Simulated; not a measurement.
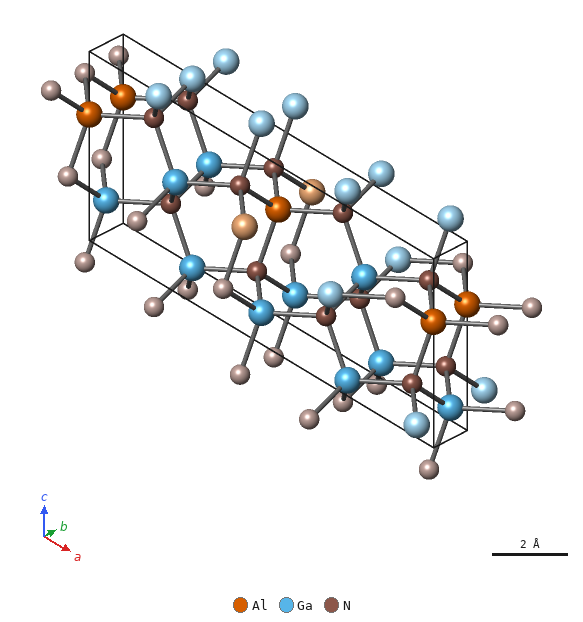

The input geometry (ball-and-stick view of the cell 2 times as large as that of the calculation, set on its symmetry axes, seen slightly off an axis; neighbours outside the cell are drawn fainter). An atom can appear more than once, as a periodic image. Near neighbours in the periodic cell (some may lie outside the picture): Al has 4 N at 1.81 Å; Ga has 4 N at 1.81 Å; N has 1 Al at 1.81 Å and 3 Ga at 1.81 Å; N has 4 Ga at 1.81 Å; N has 2 Al at 1.81 Å and 2 Ga at 1.81 Å.

# Geometry relaxation of AlGa$_{3}$N$_{4}$ (part 1 of 3)

The run: geometry relaxation of AlGa$_{3}$N$_{4}$ (8 atoms in the cell). Method and program: DFT, PBE, plane waves, PAW, no spin polarisation.

The structure was built on a prototype by a generator; it need not be a known phase.

**What the program printed**
```
Engine: dft, aarch64-unknown-linux-gnu
Pseudopotentials: kind: paw
Pseudopotential: Al, paw, valence charge 3, recommended cutoff 420 eV (normal), Al.paw
Pseudopotential: Ga, paw, valence charge 13, recommended cutoff 420 eV (normal), Ga.paw
Pseudopotential: N, paw, valence charge 5, recommended cutoff 420 eV (normal), N.paw
Functional definition: PBE
  parameter kappa = 0.804
  parameter beta = 0.06672455060314922
  exchange = pbe_x(kappa = kappa, mu = beta*pi^2/3)
  correlation = pbe_c(beta = beta)
Crystal: 8 atoms, lattice volume = 73.315 Å³
Basis set: ecut = 420 eV, 1429 PW (Γ), exchange–correlation on 80×80×72 points (8 copies of the dense FFT grid, shifted against one another)
Bands: 39, of which v1, the nominal top of the filled ones, is band 31 counted from 1 (30 counted from 0)
Symmetry: 2 space group operations
Space group: Cm (ITA 8), of the structure as read, at distance tolerance 4.2e-5 Å
k-points: 114 of 384 (time reversal used)
Non-local potential: Al, projectors of the file, l = 0: 2, l = 1: 2, l = 2: 1
Non-local potential: Ga, projectors of the file, l = 0: 2, l = 1: 2, l = 2: 3, l = 3: 1
Non-local potential: N, projectors of the file, l = 0: 2, l = 1: 2, l = 2: 1
PAW form: soft (Blöchl's): semilocal exchange-correlation on the pseudo side does not see the compensation charge
PAW one-centre angular grid: Al, 110 points (default); XC on 64 Gauss nodes
PAW one-centre angular grid: Ga, 590 points (default); XC on 64 Gauss nodes
PAW one-centre angular grid: N, 110 points (default); XC on 64 Gauss nodes
Initial density: superposition of atomic densities (neutral atoms: chi_scale 0, normalization atom), corrected by the library's trained network
Initial wavefunctions: pseudopotential atomic-orbital guess
Functional: x = pbe(κ = 0.804, μ = 0.2195149727645171), c = pbe(β = 0.06672455060314922)
SCF iter   1: F=—  HF=-13424.785740 eV  |F-HF|=—  |Δ(HF+E_count)|=         —  Δρ=2.37e-3  dr2=6.65e-3  ethr=1.77e-3  ⟨swp⟩=6.6  Hψ=19059  notcnv=0  defer=6
preconditioner: auto → Resta (q_TF=auto, 2.653 Å⁻¹)  ε∞=4.7  [insulator: Δε(μ)=3.776 eV  Ē_g=17.723 eV  σ=0.020 eV  W_gap=1.00  n_scr=22 (ndim 8)  ℏωp=34.1 eV  f_vac=0.000  D(μ)=0.00/eV (n_scr^D=0)  ε∞_Penn≈4.7]
SCF iter   2: F=—  HF=-13424.784472 eV  |F-HF|=—  |Δ(HF+E_count)|=   1.27e-3  Δρ=1.21e-3  dr2=1.55e-3  ethr=1.07e-5  ⟨swp⟩=2.0  Hψ=8663  notcnv=0  defer=365
SCF iter   3: F=—  HF=-13424.784308 eV  |F-HF|=—  |Δ(HF+E_count)|=   1.64e-4  Δρ=4.46e-4  dr2=3.28e-4  ethr=2.50e-6  ⟨swp⟩=2.9  Hψ=7890  notcnv=0  defer=365
SCF iter   4: F=—  HF=-13424.784231 eV  |F-HF|=—  |Δ(HF+E_count)|=   7.72e-5  Δρ=1.98e-4  dr2=2.99e-5  ethr=5.29e-7  ⟨swp⟩=2.0  Hψ=7191  notcnv=0  defer=365
SCF iter   5: F=—  HF=-13424.784338 eV  |F-HF|=—  |Δ(HF+E_count)|=   1.08e-4  Δρ=8.00e-5  dr2=4.02e-6  ethr=4.82e-8  ⟨swp⟩=2.0  Hψ=7588  notcnv=0  defer=365
SCF iter   6: F=—  HF=-13424.784339 eV  |F-HF|=—  |Δ(HF+E_count)|=   9.11e-7  Δρ=2.43e-5  dr2=4.08e-7  ethr=6.49e-9  ⟨swp⟩=2.1  Hψ=7415  notcnv=0  defer=365
SCF iter   7: F=-13424.784339 eV  HF=-13424.784339 eV  |F-HF|=7.66e-9  |Δ(HF+E_count)|=   4.68e-8  Δρ=7.29e-6  dr2=3.74e-8  ethr=1.61e-10  ⟨swp⟩=8.8  Hψ=28023  notcnv=0
SCF 1 converged in 7 iterations: F = -13424.784339 eV  dr2 = 3.74e-8
  greatest PAW one-centre occupation: 0.996 electrons in one spin orbital (limit 2), on the Ga atom at site 4 (counted from 0), in its partial waves of l = 2
relax step   1: F+E_penalty+E_count = -13424.78433934 eV  Δ(F+E_penalty+E_count) = +0.000e0 eV  max|allowed force component| = 1.729e0 eV/Å  Δτ_max = 0.0000 Å  P = +65.120 GPa  Ω = 73.315 Å³  (7 SCF iters, dr2 threshold 1.00e-7 eV, accepted)
Crystal: 8 atoms, lattice volume = 81.948 Å³
Basis set: ecut = 420 eV, 1581 PW (Γ), exchange–correlation on 80×80×72 points (8 copies of the dense FFT grid, shifted against one another)
Initial density: handed on by an earlier stage of this run
Initial wavefunctions: those handed on with the density
iter 1 solved again at ethr=1.16e-3 eV; its pass at ethr=3.10e-3 eV (dr2=7.22e-1 eV) is discarded
SCF iter   1: F=—  HF=-13427.380645 eV  |F-HF|=—  |Δ(HF+E_count)|=         —  Δρ=2.88e-2  dr2=7.30e-1  ethr=1.16e-3  ⟨swp⟩=1.4  Hψ=25857  notcnv=0
preconditioner: auto → Resta (q_TF=auto, 2.604 Å⁻¹)  ε∞=4.7  [insulator: Δε(μ)=2.848 eV  Ē_g=16.849 eV  σ=0.020 eV  W_gap=1.00  n_scr=22 (ndim 8)  ℏωp=32.3 eV  f_vac=0.007  D(μ)=0.00/eV (n_scr^D=0)  ε∞_Penn≈4.7]
SCF iter   2: F=—  HF=-13427.175491 eV  |F-HF|=—  |Δ(HF+E_count)|=   2.05e-1  Δρ=5.95e-3  dr2=3.21e-2  ethr=1.16e-3  ⟨swp⟩=2.0  Hψ=6771  notcnv=0  defer=1
SCF iter   3: F=—  HF=-13427.175530 eV  |F-HF|=—  |Δ(HF+E_count)|=   3.91e-5  Δρ=3.38e-3  dr2=6.84e-3  ethr=5.18e-5  ⟨swp⟩=2.5  Hψ=8236  notcnv=0  defer=44
SCF iter   4: F=—  HF=-13427.178452 eV  |F-HF|=—  |Δ(HF+E_count)|=   2.92e-3  Δρ=8.40e-4  dr2=4.74e-4  ethr=1.10e-5  ⟨swp⟩=2.7  Hψ=8803  notcnv=0  defer=44
SCF iter   5: F=—  HF=-13427.178404 eV  |F-HF|=—  |Δ(HF+E_count)|=   4.80e-5  Δρ=3.20e-4  dr2=7.21e-5  ethr=7.64e-7  ⟨swp⟩=2.0  Hψ=7912  notcnv=0  defer=44
SCF iter   6: F=—  HF=-13427.178478 eV  |F-HF|=—  |Δ(HF+E_count)|=   7.38e-5  Δρ=8.73e-5  dr2=5.95e-6  ethr=1.16e-7  ⟨swp⟩=2.0  Hψ=7936  notcnv=0  defer=44
SCF iter   7: F=-13427.178482 eV  HF=-13427.178482 eV  |F-HF|=3.09e-9  |Δ(HF+E_count)|=   3.97e-6  Δρ=3.18e-5  dr2=7.04e-7  ethr=1.29e-9  ⟨swp⟩=10.0  Hψ=38580  notcnv=0
SCF 2 converged in 7 iterations: F = -13427.178482 eV  dr2 = 7.04e-7
relax step   2: F+E_penalty+E_count = -13427.17848199 eV  Δ(F+E_penalty+E_count) = -2.394e0 eV  max|allowed force component| = 6.591e-1 eV/Å  Δτ_max = 0.0297 Å  P = +25.046 GPa  Ω = 81.948 Å³  energy of the carried Pulay correction = -2.910e-2 eV  (7 SCF iters, dr2 threshold 8.00e-7 eV, accepted)
Crystal: 8 atoms, lattice volume = 92.793 Å³
Basis set: ecut = 420 eV, 1841 PW (Γ), exchange–correlation on 80×80×72 points (8 copies of the dense FFT grid, shifted against one another)
iter 1 solved again at ethr=1.26e-3 eV; its pass at ethr=3.10e-3 eV (dr2=7.78e-1 eV) is discarded
SCF iter   1: F=—  HF=-13427.965660 eV  |F-HF|=—  |Δ(HF+E_count)|=         —  Δρ=2.74e-2  dr2=7.89e-1  ethr=1.26e-3  ⟨swp⟩=1.3  Hψ=25504  notcnv=0
preconditioner: auto → Resta (q_TF=auto, 2.551 Å⁻¹)  ε∞=4.6  [insulator: Δε(μ)=1.986 eV  Ē_g=15.941 eV  σ=0.020 eV  W_gap=1.00  n_scr=22 (ndim 8)  ℏωp=30.4 eV  f_vac=0.017  D(μ)=0.00/eV (n_scr^D=0)  ε∞_Penn≈4.6]
SCF iter   2: F=—  HF=-13427.753572 eV  |F-HF|=—  |Δ(HF+E_count)|=   2.12e-1  Δρ=5.58e-3  dr2=3.05e-2  ethr=1.26e-3  ⟨swp⟩=2.0  Hψ=6722  notcnv=0
SCF iter   3: F=—  HF=-13427.758420 eV  |F-HF|=—  |Δ(HF+E_count)|=   4.85e-3  Δρ=3.57e-3  dr2=9.12e-3  ethr=4.93e-5  ⟨swp⟩=2.3  Hψ=9020  notcnv=0  defer=88
SCF iter   4: F=—  HF=-13427.762816 eV  |F-HF|=—  |Δ(HF+E_count)|=   4.40e-3  Δρ=9.14e-4  dr2=6.51e-4  ethr=1.47e-5  ⟨swp⟩=2.1  Hψ=6760  notcnv=0  defer=88
SCF iter   5: F=—  HF=-13427.762797 eV  |F-HF|=—  |Δ(HF+E_count)|=   1.99e-5  Δρ=4.24e-4  dr2=1.23e-4  ethr=1.05e-6  ⟨swp⟩=2.5  Hψ=8863  notcnv=0  defer=88
SCF iter   6: F=—  HF=-13427.762825 eV  |F-HF|=—  |Δ(HF+E_count)|=   2.83e-5  Δρ=1.49e-4  dr2=2.25e-5  ethr=1.99e-7  ⟨swp⟩=2.0  Hψ=7892  notcnv=0  defer=88
SCF iter   7: F=—  HF=-13427.762844 eV  |F-HF|=—  |Δ(HF+E_count)|=   1.95e-5  Δρ=4.87e-5  dr2=2.42e-6  ethr=3.64e-8  ⟨swp⟩=2.0  Hψ=6697  notcnv=0  defer=88
SCF iter   8: F=-13427.762845 eV  HF=-13427.762845 eV  |F-HF|=1.76e-7  |Δ(HF+E_count)|=   1.03e-6  Δρ=2.18e-5  dr2=4.33e-7  ethr=1.29e-9  ⟨swp⟩=10.1  Hψ=34723  notcnv=0
SCF 3 converged in 8 iterations: F = -13427.762845 eV  dr2 = 4.33e-7
  Residual-converged pass: ⟨swp⟩=1.1  Hψ=4921  notcnv=0  max |occ|·‖R‖ = 7.1e-9 eV (tolerance 1.0e-8 eV)  dr2=4.33e-7  dr2_onsite=1.64e-7  max |Δocc| = 0.0e0
  greatest PAW one-centre occupation: 0.995 electrons in one spin orbital (limit 2), on the Ga atom at site 4 (counted from 0), in its partial waves of l = 2
relax step   3: F+E_penalty+E_count = -13427.76284513 eV  Δ(F+E_penalty+E_count) = -5.844e-1 eV  max|allowed force component| = 1.316e-1 eV/Å  Δτ_max = 0.0216 Å  P = -4.449 GPa  Ω = 92.793 Å³  energy of the carried Pulay correction = -6.139e-2 eV  (8 SCF iters, dr2 threshold 8.00e-7 eV, accepted)
Crystal: 8 atoms, lattice volume = 90.994 Å³
Basis set: ecut = 420 eV, 1793 PW (Γ), exchange–correlation on 80×80×72 points (8 copies of the dense FFT grid, shifted against one another)
iter 1 solved again at ethr=2.51e-5 eV; its pass at ethr=3.10e-3 eV (dr2=1.55e-2 eV) is discarded
SCF iter   1: F=—  HF=-13427.805131 eV  |F-HF|=—  |Δ(HF+E_count)|=         —  Δρ=4.13e-3  dr2=1.62e-2  ethr=2.51e-5  ⟨swp⟩=3.0  Hψ=24903  notcnv=0
preconditioner: auto → Resta (q_TF=auto, 2.559 Å⁻¹)  ε∞=4.6  [insulator: Δε(μ)=2.297 eV  Ē_g=16.096 eV  σ=0.020 eV  W_gap=1.00  n_scr=22 (ndim 8)  ℏωp=30.7 eV  f_vac=0.001  D(μ)=0.00/eV (n_scr^D=0)  ε∞_Penn≈4.6]
SCF iter   2: F=—  HF=-13427.800710 eV  |F-HF|=—  |Δ(HF+E_count)|=   4.42e-3  Δρ=1.15e-3  dr2=9.50e-4  ethr=2.51e-5  ⟨swp⟩=2.1  Hψ=6719  notcnv=0
SCF iter   3: F=—  HF=-13427.800679 eV  |F-HF|=—  |Δ(HF+E_count)|=   3.16e-5  Δρ=5.90e-4  dr2=2.43e-4  ethr=1.53e-6  ⟨swp⟩=2.1  Hψ=7923  notcnv=0
SCF iter   4: F=—  HF=-13427.800760 eV  |F-HF|=—  |Δ(HF+E_count)|=   8.09e-5  Δρ=9.90e-5  dr2=1.10e-5  ethr=3.92e-7  ⟨swp⟩=2.8  Hψ=8308  notcnv=0
SCF iter   5: F=—  HF=-13427.800765 eV  |F-HF|=—  |Δ(HF+E_count)|=   5.60e-6  Δρ=5.43e-5  dr2=1.92e-6  ethr=1.77e-8  ⟨swp⟩=2.0  Hψ=7980  notcnv=0
SCF iter   6: F=-13427.800765 eV  HF=-13427.800765 eV  |F-HF|=9.59e-8  |Δ(HF+E_count)|=   3.75e-7  Δρ=1.70e-5  dr2=2.47e-7  ethr=1.29e-9  ⟨swp⟩=9.9  Hψ=39565  notcnv=0
SCF 4 converged in 6 iterations: F = -13427.800765 eV  dr2 = 2.47e-7
relax step   4: F+E_penalty+E_count = -13427.80076501 eV  Δ(F+E_penalty+E_count) = -3.792e-2 eV  max|allowed force component| = 5.467e-2 eV/Å  Δτ_max = 0.0070 Å  P = -0.608 GPa  Ω = 90.994 Å³  energy of the carried Pulay correction = -5.632e-2 eV  (6 SCF iters, dr2 threshold 8.00e-7 eV, accepted)
Crystal: 8 atoms, lattice volume = 90.699 Å³
Basis set: ecut = 420 eV, 1773 PW (Γ), exchange–correlation on 80×80×72 points (8 copies of the dense FFT grid, shifted against one another)
iter 1 solved again at ethr=9.01e-7 eV; its pass at ethr=3.10e-3 eV (dr2=5.58e-4 eV) is discarded
SCF iter   1: F=—  HF=-13427.802564 eV  |F-HF|=—  |Δ(HF+E_count)|=         —  Δρ=7.63e-4  dr2=5.67e-4  ethr=9.01e-7  ⟨swp⟩=3.0  Hψ=21253  notcnv=0
preconditioner: auto → Resta (q_TF=auto, 2.561 Å⁻¹)  ε∞=4.6  [insulator: Δε(μ)=2.301 eV  Ē_g=16.112 eV  σ=0.020 eV  W_gap=1.00  n_scr=22 (ndim 8)  ℏωp=30.7 eV  f_vac=0.001  D(μ)=0.00/eV (n_scr^D=0)  ε∞_Penn≈4.6]
SCF iter   2: F=—  HF=-13427.802438 eV  |F-HF|=—  |Δ(HF+E_count)|=   1.25e-4  Δρ=2.56e-4  dr2=5.39e-5  ethr=9.01e-7  ⟨swp⟩=2.0  Hψ=5792  notcnv=0
SCF iter   3: F=—  HF=-13427.802433 eV  |F-HF|=—  |Δ(HF+E_count)|=   4.82e-6  Δρ=1.07e-4  dr2=8.57e-6  ethr=8.69e-8  ⟨swp⟩=2.0  Hψ=7698  notcnv=0
SCF iter   4: F=—  HF=-13427.802435 eV  |F-HF|=—  |Δ(HF+E_count)|=   1.59e-6  Δρ=2.64e-5  dr2=8.62e-7  ethr=1.38e-8  ⟨swp⟩=3.0  Hψ=8054  notcnv=0
SCF iter   5: F=-13427.802435 eV  HF=-13427.802435 eV  |F-HF|=1.83e-7  |Δ(HF+E_count)|=   1.87e-7  Δρ=1.59e-5  dr2=1.83e-7  ethr=1.29e-9  ⟨swp⟩=10.0  Hψ=35127  notcnv=0
SCF 5 converged in 5 iterations: F = -13427.802435 eV  dr2 = 1.83e-7
  Residual-converged pass: ⟨swp⟩=1.0  Hψ=4905  notcnv=0  max |occ|·‖R‖ = 7.1e-9 eV (tolerance 1.0e-8 eV)  dr2=1.83e-7  dr2_onsite=2.14e-7  max |Δocc| = 0.0e0
relax step   5: F+E_penalty+E_count = -13427.80243502 eV  Δ(F+E_penalty+E_count) = -1.670e-3 eV  max|allowed force component| = 1.467e-2 eV/Å  Δτ_max = 0.0020 Å  P = +0.052 GPa  Ω = 90.699 Å³  energy of the carried Pulay correction = -5.548e-2 eV  (5 SCF iters, dr2 threshold 8.00e-7 eV, accepted)
Crystal: 8 atoms, lattice volume = 90.723 Å³
iter 1 solved again at ethr=1.77e-8 eV; its pass at ethr=3.10e-3 eV (dr2=1.10e-5 eV) is discarded
SCF iter   1: F=—  HF=-13427.802368 eV  |F-HF|=—  |Δ(HF+E_count)|=         —  Δρ=1.14e-4  dr2=1.17e-5  ethr=1.77e-8  ⟨swp⟩=2.1  Hψ=21120  notcnv=0
preconditioner: auto → Resta (q_TF=auto, 2.561 Å⁻¹)  ε∞=4.6  [insulator: Δε(μ)=2.294 eV  Ē_g=16.109 eV  σ=0.020 eV  W_gap=1.00  n_scr=22 (ndim 8)  ℏωp=30.7 eV  f_vac=0.001  D(μ)=0.00/eV (n_scr^D=0)  ε∞_Penn≈4.6]
SCF iter   2: F=—  HF=-13427.802391 eV  |F-HF|=—  |Δ(HF+E_count)|=   2.26e-5  Δρ=4.43e-5  dr2=1.81e-6  ethr=1.77e-8  ⟨swp⟩=3.0  Hψ=8031  notcnv=0
SCF iter   3: F=—  HF=-13427.802390 eV  |F-HF|=—  |Δ(HF+E_count)|=   3.73e-7  Δρ=1.63e-5  dr2=2.72e-7  ethr=2.92e-9  ⟨swp⟩=2.9  Hψ=8013  notcnv=0
SCF iter   4: F=—  HF=-13427.802390 eV  |F-HF|=—  |Δ(HF+E_count)|=   3.89e-8  Δρ=4.78e-6  dr2=3.90e-8  ethr=4.38e-10  ⟨swp⟩=2.0  Hψ=7582  notcnv=0
SCF iter   5: F=-13427.802390 eV  HF=-13427.802390 eV  |F-HF|=4.70e-9  |Δ(HF+E_count)|=   6.26e-9  Δρ=2.46e-6  dr2=8.28e-9  ethr=3.57e-11  ⟨swp⟩=8.0  Hψ=29220  notcnv=0
SCF 6 converged in 5 iterations: F = -13427.802390 eV  dr2 = 8.28e-9
relax step   6: F+E_penalty+E_count = -13427.80239043 eV  Δ(F+E_penalty+E_count) = +4.459e-5 eV  max|allowed force component| = 2.057e-3 eV/Å  Δτ_max = 0.0006 Å  P = -0.001 GPa  Ω = 90.723 Å³  energy of the carried Pulay correction = -5.555e-2 eV  (5 SCF iters, dr2 threshold 2.21e-8 eV, accepted)
Basis set: ecut = 420 eV, 1773 PW (Γ), exchange–correlation on 90×90×80 points (8 copies of the dense FFT grid, shifted against one another)
Initial wavefunctions: pseudopotential atomic-orbital guess (no wavefunctions were taken with the density)
iter 1 solved again at ethr=1.82e-6 eV; its pass at ethr=3.10e-3 eV (dr2=1.13e-3 eV) is discarded
SCF iter   1: F=—  HF=-13427.931243 eV  |F-HF|=—  |Δ(HF+E_count)|=         —  Δρ=3.02e-3  dr2=9.69e-4  ethr=1.82e-6  ⟨swp⟩=2.2  Hψ=27127  notcnv=0
preconditioner: auto → Resta (q_TF=auto, 2.561 Å⁻¹)  ε∞=4.6  [insulator: Δε(μ)=2.312 eV  Ē_g=16.112 eV  σ=0.020 eV  W_gap=1.00  n_scr=22 (ndim 8)  ℏωp=30.7 eV  f_vac=0.001  D(μ)=0.00/eV (n_scr^D=0)  ε∞_Penn≈4.6]
SCF iter   2: F=—  HF=-13427.952985 eV  |F-HF|=—  |Δ(HF+E_count)|=   2.17e-2  Δρ=1.48e-3  dr2=1.78e-4  ethr=1.56e-6  ⟨swp⟩=2.0  Hψ=6857  notcnv=0
SCF iter   3: F=—  HF=-13427.959493 eV  |F-HF|=—  |Δ(HF+E_count)|=   6.51e-3  Δρ=5.68e-4  dr2=2.69e-5  ethr=2.87e-7  ⟨swp⟩=2.0  Hψ=5482  notcnv=0
SCF iter   4: F=—  HF=-13427.960424 eV  |F-HF|=—  |Δ(HF+E_count)|=   9.31e-4  Δρ=3.49e-5  dr2=3.90e-7  ethr=4.34e-8  ⟨swp⟩=2.0  Hψ=7980  notcnv=0
SCF iter   5: F=—  HF=-13427.960462 eV  |F-HF|=—  |Δ(HF+E_count)|=   3.83e-5  Δρ=1.55e-5  dr2=8.83e-8  ethr=6.29e-10  ⟨swp⟩=2.0  Hψ=7969  notcnv=0
SCF iter   6: F=—  HF=-13427.960463 eV  |F-HF|=—  |Δ(HF+E_count)|=   6.89e-7  Δρ=3.60e-6  dr2=1.42e-8  ethr=1.42e-10  ⟨swp⟩=3.0  Hψ=7980  notcnv=0
SCF iter   7: F=—  HF=-13427.960463 eV  |F-HF|=—  |Δ(HF+E_count)|=   8.11e-9  Δρ=1.27e-6  dr2=1.96e-9  ethr=2.29e-11  ⟨swp⟩=2.0  Hψ=6042  notcnv=0
SCF iter   8: F=—  HF=-13427.960463 eV  |F-HF|=—  |Δ(HF+E_count)|=  9.88e-10  Δρ=8.24e-7  dr2=6.50e-10  ethr=3.15e-12  ⟨swp⟩=2.0  Hψ=7586  notcnv=0
SCF iter   9: F=-13427.960463 eV  HF=-13427.960463 eV  |F-HF|=9.09e-12  |Δ(HF+E_count)|=  7.28e-12  Δρ=1.23e-7  dr2=1.58e-11  ethr=1.00e-12  ⟨swp⟩=4.0  Hψ=21312  notcnv=0
SCF 7 converged in 9 iterations: F = -13427.960463 eV  dr2 = 1.58e-11
```

Time and hardware: the PBE relaxation behind this (8 atoms in its input) needed 74 s of wall time on 4 threads of Arm Neoverse V2, with a peak memory of 0.66 GiB. Command: `dft run input.yaml --threads 4 --pin off --max-ram 6451MiB --backend cpu --events-out ev --progress --plain --runs-dir out`. The host was shared, so the time is rough. The program was a development build.
